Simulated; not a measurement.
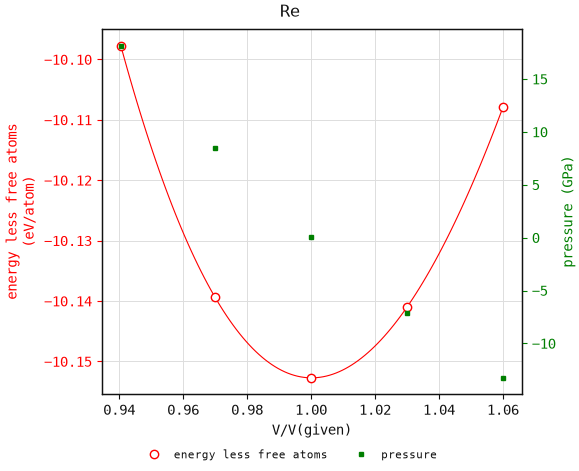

The figure shows the energy less free atoms and pressure against V/V(given) for Re, space group Pm-3m (No. 221).

Cell as given: a = 2.580 Å, b = 2.580 Å, c = 2.580 Å, α = 90.00°, β = 90.00°, γ = 90.00°; 1 atom.

Calculation: periodic Kohn-Sham DFT of a crystal at fixed atoms, scaled to the stated factor times the given cell; pressure positive in compression, energy less spherical unpolarised free atoms. Level: PBE.

| setting | value |
| --- | --- |
| method | all-electron LAPW |
| relativity | scalar |
| k mesh | 12×12×12 |
| occupations | Fermi–Dirac |
| smearing width | 0.08 eV |
| basis error target | 0.5 (meV/atom) |
| nucleus | Gaussian |

V(given) is 17.18 Å³/atom.

**Give the fitted equation-of-state parameters.**

A third-order Birch–Murnaghan fit gives V0 = 17.18 Å³/atom, B0 = 259 GPa and B′ = 4.3.

**Read off the course of the pressure.**

It falls from 18.2 GPa at V/V(given) 0.941 to −13.3 GPa at 1.060, and changes sign near 1.000.

Limits of the calculation: no spin-orbit coupling on heavy atoms.

The computed values:

| V/V(given) | energy less free atoms (eV/atom) | pressure (GPa) |
| --- | --- | --- |
| 0.941 | −10.0977 | 18.2 |
| 0.970 | −10.1394 | 8.5 |
| 1.000 | −10.1527 | 0.0 |
| 1.030 | −10.1410 | −7.1 |
| 1.060 | −10.1079 | −13.3 |

Cost: 5 timed runs behind this took 11 to 18 s of wall time each (median 12 s), on one thread of Arm Neoverse V2. Launch command: `dft run input.yaml --threads 1 --pin off --max-ram 2048MiB --backend cpu --events-out ev --progress --plain --runs-dir out`. The hosts were shared with other jobs. The program was a development build.
